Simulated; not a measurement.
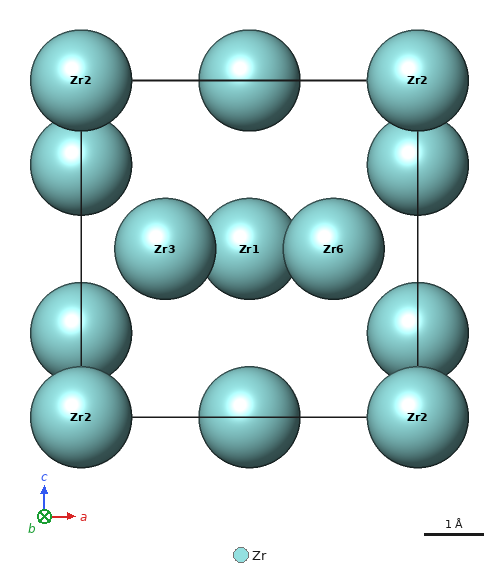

This is the input geometry for a relaxation of a crystal of Zr (built on the beta-tungsten (A15)_223 type). The picture is a spheres-only view of the cell of the calculation, seen along the b axis.

Case: beta-tungsten (A15) type (Pm-3n, No. 223).

All numbers below come from DFT PBE, scalar-relativistic, plane waves, PAW.

Input file:
```yaml
crystal:
  lattice:
    - [5.7542859044, 0.0, 0.0]
    - [0.0, 5.7542859044, 0.0]
    - [0.0, 0.0, 5.7542859044]
  atoms:
    - { symbol: Zr, position: [0.5, 0.5, 0.5] }
    - { symbol: Zr, position: [0.0, 0.0, 0.0] }
    - { symbol: Zr, position: [0.25, 0.0, 0.5] }
    - { symbol: Zr, position: [0.5, 0.25, 0.0] }
    - { symbol: Zr, position: [0.5, 0.75, 0.0] }
    - { symbol: Zr, position: [0.75, 0.0, 0.5] }
    - { symbol: Zr, position: [0.0, 0.5, 0.75] }
    - { symbol: Zr, position: [0.0, 0.5, 0.25] }
basis:
  ecutwfc: 420
kpoints:
  mp_grid: { grid: [8, 8, 8] }
hamiltonian:
  xc: pbe
scf:
  occupations: { method: gaussian, width: 0.1 }
output:
  forces: true
  stress: true
  eigenvalues: true
relax:
  adjacent_minimum: "off"
  f_tol: 0.01
  max_steps: 80
  cell: { stress_tol: 0.05 }
```

Where does the relaxation end?

Answer. No atom moves by more than 0.005 Å relative to the cell. The drawn cell changes as follows: a = b = c 5.754 → 5.685 Å (−1.2 %); the volume changes by −3.6 %. Among the contacts that change: Zr3–Zr4 3.524 → 3.481 Å, Zr1–Zr3 3.217 → 3.178 Å, Zr3–Zr6 2.877 → 2.843 Å. The space group stays Pm-3n (No. 223). Over 2 accepted moves (4 points after the start) the energy falls by 8.1 meV per atom. All forces vanish by symmetry, so only the cell relaxes. The pressure goes from −2.97 to 0.00 GPa. The line search rejected the trial step at point 1 of the run, counted from 0. At 1 point the geometry stayed and the basis and grid were re-selected for the new cell (energy shift of 0.1 meV per atom at most each time).

Final geometry:

```xyz
8
Lattice="5.6851 0.0000 0.0000 0.0000 5.6851 0.0000 0.0000 0.0000 5.6851" Properties=species:S:1:pos:R:3 pbc="T T T"
Zr    2.8426    2.8426    2.8426
Zr    0.0000    5.6851    5.6851
Zr    1.4213    5.6851    2.8426
Zr    2.8426    1.4213    0.0000
Zr    2.8426    4.2639    5.6851
Zr    4.2639    0.0000    2.8426
Zr    5.6851    2.8426    4.2639
Zr    5.6851    2.8426    1.4213
```

After the run, drawn alike:

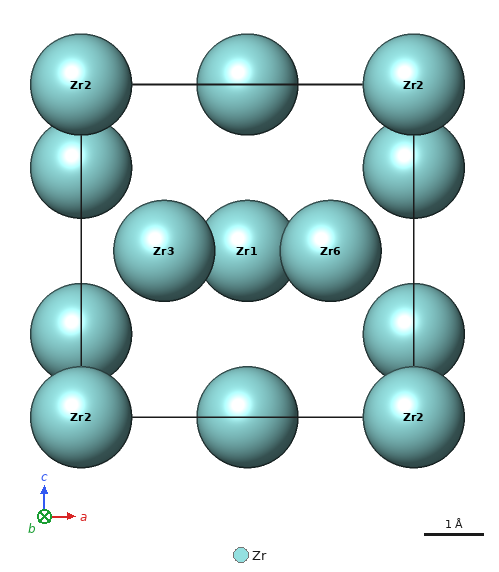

The PBE cell relaxation behind this (8 atoms in its input) needed 2.6 min of wall time on one thread (processor not recorded). The program was a development build.
